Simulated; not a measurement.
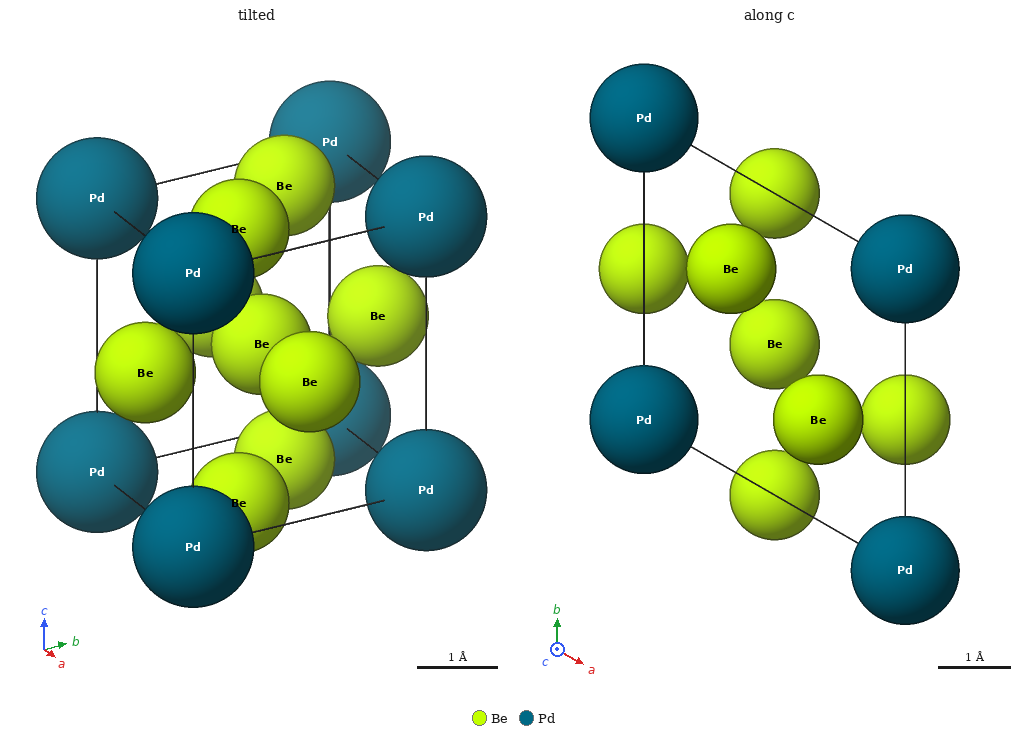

We look at a spheres-only model of the crystal slightly off an axis and along the c axis. Lines trace the edges of the conventional unit cell.

Q: Work out the formula from the picture.

A: Be₅Pd. The cell holds 5 Be, 1 Pd, counting shared atoms by their share.

Q: Which Bravais lattice does it have?

A: Primitive hexagonal.

Q: Give the space group.

A: P6/mmm (No. 191), with Be on 2c, Be on 3g and Pd on 1a.

Q: What structure family is shown?

A: CaCu₅ type.

Its origin is a textbook structure type filled with these elements (whether it is the usual form wasn't checked). It was relaxed with the program, DFT PBE, scalar-relativistic, plane waves, PAW.

Cost: the PBE cell relaxation behind this (6 atoms in its input) took 40 s on one thread of Arm Neoverse V2, with a peak memory of 0.41 GiB. The host was shared, so the time is rough. The program was a development build.
